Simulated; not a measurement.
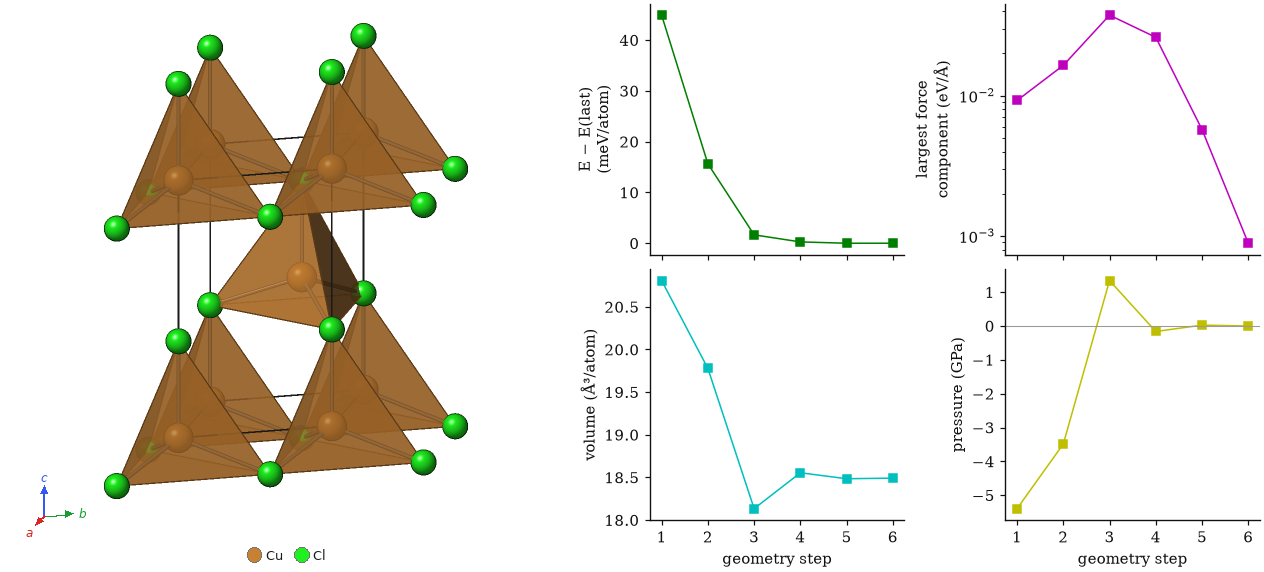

Beside the plot: the structure at the start.

History of a geometry optimisation. The run: CuCl (P6_3mc, 4 atoms in the cell), by the program, DFT PBEsol, scalar-relativistic, plane waves, PAW; cutoff 420 eV, 12×12×6 k-mesh, Gaussian smearing of 0.02 eV. Atoms and cell relax. A closing SCF on a freshly chosen basis isn't drawn.

The optimisation met its thresholds at geometry 6, counting the start as the first. The energy fell by about 45 meV/atom from the first step to the last. The largest force component goes from about 9 × 10⁻³ eV/Å at the start to 9 × 10⁻⁴ eV/Å at the end, with a peak of 0.037 eV/Å at step 3. The volume shrinks from 20.8 to 18.5 Å³ per atom (−11 %), overshooting to 18.1 at step 3, as the pressure goes from −5.4 GPa to about 0 GPa.

Time and hardware: the PBEsol cell relaxation behind this (4 atoms in its input) took 2.2 min (wall time) on 2 threads of AMD EPYC 7R43 (Zen 3). The host was shared, and the program was a development build.
